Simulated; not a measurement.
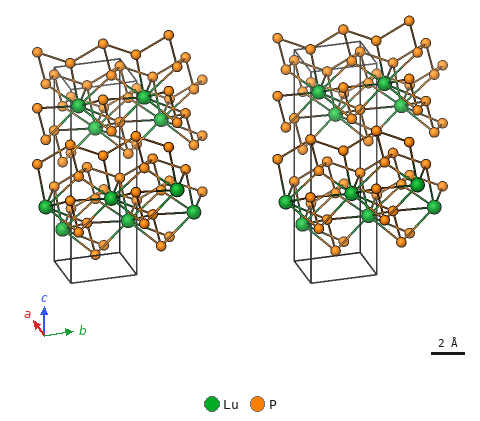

Two geometries of solid LuP$_{5}$ (built on the LiMg5-38 type type), drawn at one scale. One is the start of a relaxation, the other its converged end. A ball-and-stick model of the conventional cell (2 times the calculation's cell), repeated 2 × 2 × 1 with one cell outlined, seen from a free direction. Lengths and directions refer to the drawn axes.

Level of theory: DFT, r2SCAN+rVV10, plane waves, PAW. Set-up: plane-wave cutoff 500 eV; k-point mesh 6 × 6 × 6; occupations fermi dirac; smearing width 0.03 eV; no spin polarisation; cell and atoms relaxed; force threshold 0.01 eV/Å; at most 120 steps.

Which one is relaxed?

The right one is the relaxed one. The energy falls by 21.0 meV per atom in 6 accepted moves (8 points after the start). Largest force component: 0.23 eV/Å at the start, 0.0091 eV/Å at the end. Pressure: 2.92 GPa at the start and −0.01 GPa at the end. The line search rejected the trial step at point 3 of the run, counted from 0. At 1 point the geometry stayed and the basis and grid were re-selected for the new cell (energy shift of 0.3 meV per atom at most each time). The largest move relative to the cell is that of a P atom, 0.18 Å along +c. Largest moves by element: P 0.18 Å, Lu 0.08 Å. The volume changes by +8.6 %, with a 3.509 → 3.487 Å (−0.6 %), b 4.301 → 4.310 Å (+0.2 %), c 13.304 → 14.513 Å (+9.1 %). Some distances before and after: Lu–P 2.961 → 3.024 Å, Lu–P 2.806 → 2.841 Å, Lu–Lu 3.509 → 3.487 Å, Lu–P 2.845 → 2.866 Å. Among the angles between lasting bonds that change: Lu–P–Lu 154.5° → 150.6°, Lu–P–Lu 93.1° → 90.9°. The space group stays Amm2 (No. 38).

The r2SCAN+rVV10 relaxation behind this (6 atoms in its input) needed 4.8 min of wall time on 2 threads of Arm Neoverse V1, with a peak memory of 0.97 GiB. Launch command: `dft run input.yaml --threads 2 --pin off --max-ram 2211MiB --backend cpu --events-out ev --progress --plain --runs-dir out`. The host was shared with other jobs. The program was a development build.
